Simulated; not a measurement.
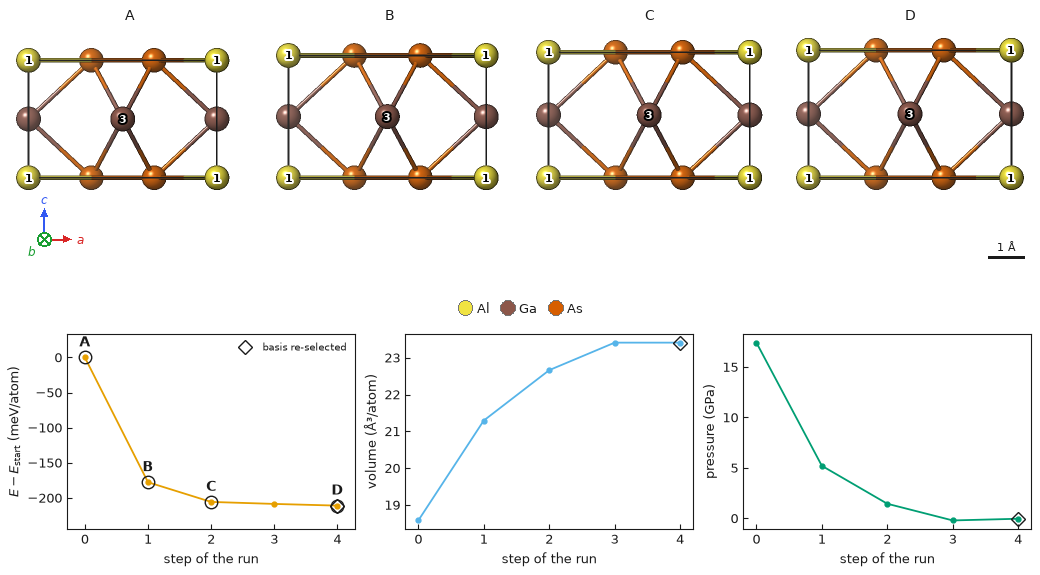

Frames of a relaxation of solid AlGa3As2 (a generated structure, set up in P6/mmm) (coarse preliminary run), marked on the history of the run. A ball-and-stick model of the cell of the calculation, seen along the b axis.

Method: DFT PBE, scalar-relativistic, plane waves, PAW.

Input file:
```yaml
crystal:
  lattice:
    - [6.20083905, 0.0, 0.0]
    - [-3.10041953, 5.37008414, 0.0]
    - [0.0, 0.0, 3.34780653]
  atoms:
    - { symbol: Al, position: [0.0, 0.0, 0.0] }
    - { symbol: Ga, position: [0.5, 0.5, 0.5] }
    - { symbol: Ga, position: [0.5, 0.0, 0.5] }
    - { symbol: Ga, position: [0.0, 0.5, 0.5] }
    - { symbol: As, position: [0.66666667, 0.33333333, 0.0] }
    - { symbol: As, position: [0.33333333, 0.66666667, 0.0] }
basis:
  ecutwfc: 420
kpoints:
  mp_grid: { grid: [3, 3, 6] }
hamiltonian:
  xc: pbe
scf:
  occupations: { method: gaussian, width: 0.1 }
  lower_state_search: "off"
output:
  forces: true
  stress: true
  eigenvalues: true
relax:
  adjacent_minimum: "off"
  f_tol: 0.04
  max_steps: 70
  cell: { stress_tol: 0.4 }
```

Command:
```bash
dft run input.yaml --threads 1 --pin off --max-ram 2560MiB --backend cpu --events-out ev --progress --plain --runs-dir out
```

### Describe the path.

The energy falls by 211 meV per atom in 3 accepted moves (4 points after the start). All forces vanish by symmetry, so only the cell relaxes. The pressure goes from 17.42 to −0.04 GPa. At 1 point the geometry stayed and the basis and grid were re-selected for the new cell (energy shift of 2.4 meV per atom at most each time). The atoms keep their places relative to the cell (all moves are under 0.005 Å). The volume changes by +26.0 %, with a = b 6.201 → 6.680 Å (+7.7 %), c 3.348 → 3.635 Å (+8.6 %). Near-neighbour distances that change, for instance: Al1–As5 3.580 → 3.856 Å, Ga2–As5 2.451 → 2.650 Å. The space group stays P6/mmm (No. 191). Energy changes below include the shifts from bases selected anew. From step 0 to 1: volume +14.6 %, energy −178 meV per atom. From step 1 to 2: volume +6.4 %, energy −28.1 meV per atom. From step 2 to 4: volume +3.3 %, energy −5.3 meV per atom.

The PBE cell relaxation behind this (6 atoms in its input) took 21 s on one thread of AMD EPYC 7R43 (Zen 3), with a peak memory of 0.47 GiB. The host was shared, and the program was a development build.
